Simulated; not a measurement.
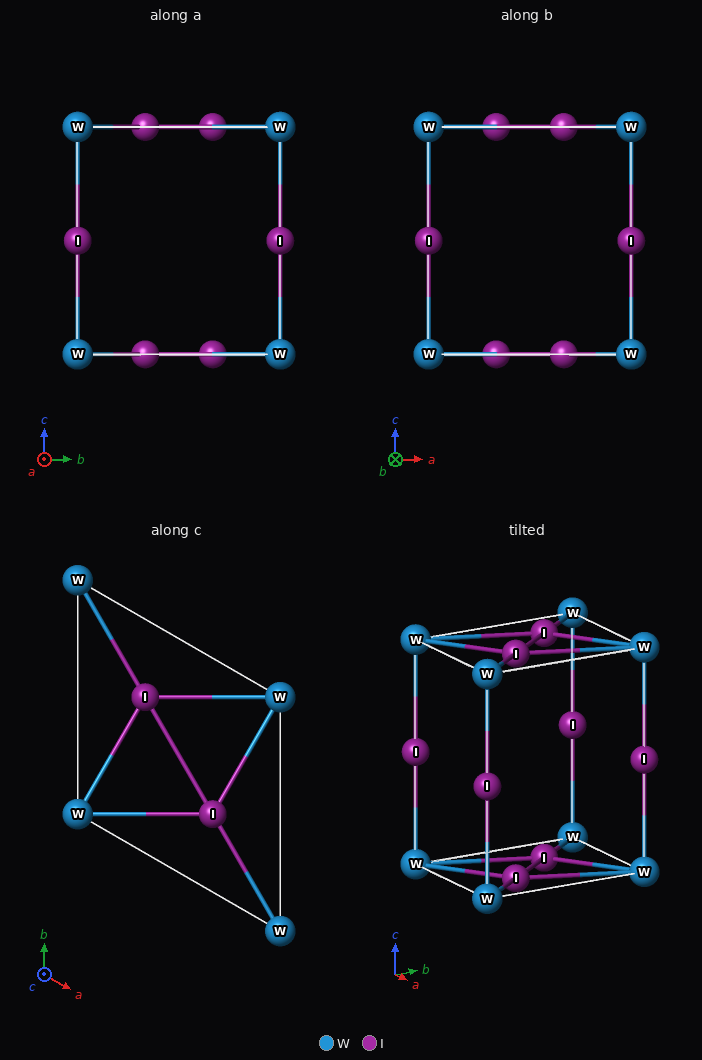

A ball-and-stick rendering, viewed along the a axis, along the b axis, along the c axis and slightly off an axis. Thin lines show the conventional unit cell, with boundary atoms drawn in all their periodic places.

Lattice parameters: a = 5.439 Å, b = 5.439 Å, c = 5.287 Å, α = 90.00°, β = 90.00°, γ = 120.00°. Put a along x and b in the xy plane.

Question: Reconstruct the structure as a POSCAR file.

Answer:
```
W I
1.0
     5.439    0.000    0.000
    -2.720    4.711    0.000
     0.000    0.000    5.287
W I
1 3
Direct
  0.0000 0.0000 0.0000
  0.0000 0.0000 0.5000
  0.3333 0.6667 0.0000
  0.6667 0.3333 0.0000
```

It goes back to a structure type filled with these elements by a generator (whether the compound takes this form wasn't checked). The picture shows the end point of a geometry optimisation with the program, DFT PBE, scalar-relativistic, plane waves, PAW.

Time and hardware: the PBE cell relaxation behind this (4 atoms in its input) needed 91 s (wall time) on one thread of Intel Xeon 6975P-C (Granite Rapids), with a peak memory of 0.73 GiB. The host was shared, and the program was a development build.
